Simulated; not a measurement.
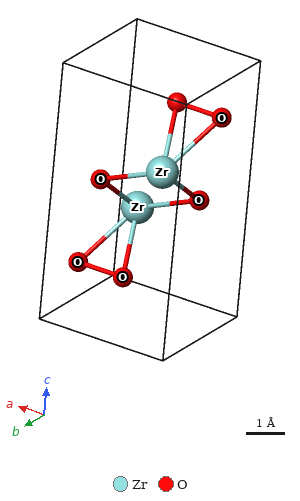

Normal modes of crystalline ZrO$_{3}$ (a generated structure), space group P2₁/m (No. 11), at the zone centre. The picture is a ball-and-stick view of the cell of the calculation, seen from a free direction.

Computed with an electronic-structure code, DFT PBE, scalar-relativistic, plane waves, PAW.

Input
```yaml
crystal:
  lattice:
    - [4.1157807878, 0.0, 0.0411929009]
    - [0.0, 3.2614877156, 0.0]
    - [-0.8692156911, 0.0, 7.8514959127]
  atoms:
    - { symbol: Zr, position: [0.2783272068, 0.75, 0.647796317] }
    - { symbol: Zr, position: [0.7216727932, 0.25, 0.352203683] }
    - { symbol: O, position: [0.8734257475, 0.75, 0.1999433735] }
    - { symbol: O, position: [0.1265742525, 0.25, 0.8000566265] }
    - { symbol: O, position: [0.2420522278, 0.25, 0.4582092614] }
    - { symbol: O, position: [0.7579477722, 0.75, 0.5417907386] }
    - { symbol: O, position: [0.4882117743, 0.25, 0.8005097998] }
    - { symbol: O, position: [0.5117882257, 0.75, 0.1994902002] }
basis:
  ecutwfc: 420
kpoints:
  mp_grid: { grid: [6, 8, 4] }
hamiltonian:
  xc: pbe
scf:
  occupations: { method: fixed }
output:
  eigenvalues: true
phonons:
  method: dfpt
  dielectric: true
  rigid_motions: translations
  eigenvectors: true
```

Command:
```bash
dft run input.yaml --threads 4 --pin off --max-ram 12288MiB --backend cpu --events-out ev --progress --plain --runs-dir out
```

Frequencies are those without the non-analytic (LO–TO) term.

Q: Give the spectrum at this point.

A: The calculation's cell holds 8 atoms, so there are 21 optical modes, in 20 levels when close ones are counted together. No level is unstable.

| level | symmetry | frequency (cm⁻¹) | activity |
| --- | --- | --- | --- |
| 1 | A_g | 118 | Raman-active |
| 2 | B_g | 125 | Raman-active |
| 3 | B_u | 164 | infrared-active |
| 4 | A_g | 198 | Raman-active |
| 5 | A_g | 207 | Raman-active |
| 6 | A_u | 331 | infrared-active |
| 7 | A_u | 351 | infrared-active |
| 8 | B_g | 354 | Raman-active |
| 9 | B_g | 368 | Raman-active |
| 10 | A_u | 375 | infrared-active |
| 11 | B_u | 384 | infrared-active |
| 12 | A_g | 422 | Raman-active |
| 13 | B_u | 424 | infrared-active |
| 14 | two close modes | 428 | not assigned |
| 15 | B_g | 439 | Raman-active |
| 16 | A_g | 481 | Raman-active |
| 17 | A_g | 559 | Raman-active |
| 18 | B_u | 572 | infrared-active |
| 19 | B_u | 890 | infrared-active |
| 20 | A_g | 895 | Raman-active |

The displacement patterns, 6 of the levels:

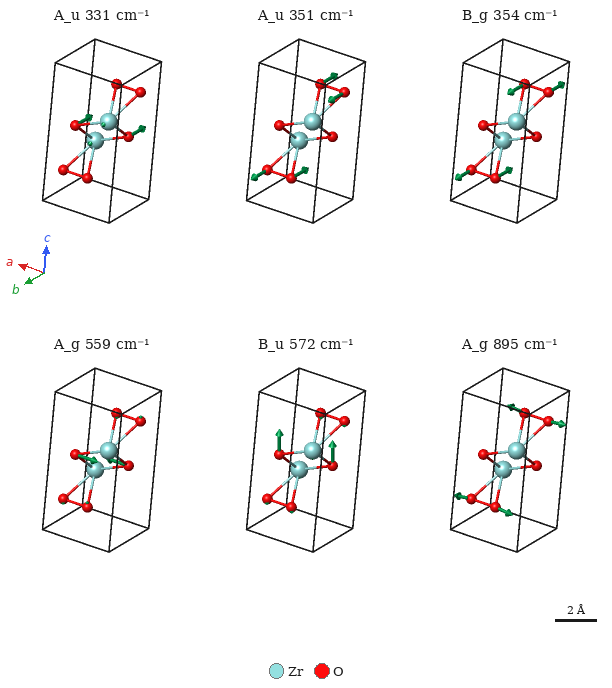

Run time: the PBE phonon run behind this took 85 s of wall time on 4 threads of AMD EPYC 9R45 (Zen 5), with a peak memory of 2 GiB. The host was shared with other jobs. The program was a development build.
